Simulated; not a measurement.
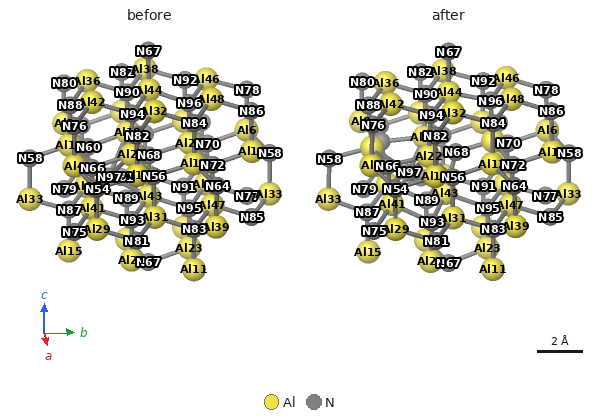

The structure of a defect cell of composition Al48N49 (cell charge −3) before (left) and after (right) a relaxation, at one scale.

Style: ball-and-stick. Shown: the atoms within 5.8 Å of the atom that moves most (axes of the cell of the calculation (origin shifted)), from a free direction.

The calculation used an electronic-structure code, DFT, PBEsol, PAW, plane waves. Set-up: plane-wave cutoff 420 eV; k-point mesh 1 × 1 × 1; mesh shifted by (0.25, 0.25, 0.25); no spin polarisation; atoms relaxed in a fixed cell; force threshold 0.03 eV/Å; at most 80 steps.

Describe what moved and what it gained.

Answer. After 5 geometry steps the energy has fallen by 9.142 eV per cell of the calculation. Largest force component: 5 eV/Å at the start, 0.013 eV/Å at the end. An N atom moves most: 0.40 Å along [0 3 1]. Largest moves by element: N 0.40 Å, Al 0.27 Å. The cell stays as it was. Near-neighbour distances that change, for instance: Al–N 2.429 → 2.016 Å, Al–N 2.349 → 2.015 Å, N–N 1.965 → 2.296 Å, Al–N 2.342 → 2.062 Å. Bond angles that change, for instance: N–Al–N 106.7° → 140.7°, N–Al–N 109.3° → 140.8°, Al–N–Al 111.2° → 89.4°.

Limits of the set-up: the cell is charged, on a uniform background, and energies carry no finite-size correction.

Cost: the PBEsol relaxation behind this (97 atoms in its input) took 5.2 s of wall time on one NVIDIA GB200 GPU, with 8 threads of Arm Neoverse V2. The command was `dft run in.yaml --threads 8 --pin off --max-ram 118750MiB --runs-dir r --events-out ev --progress --plain --backend cuda --devices 0, --max-vram 170GiB`. The host was shared with other jobs. The program was a development build.
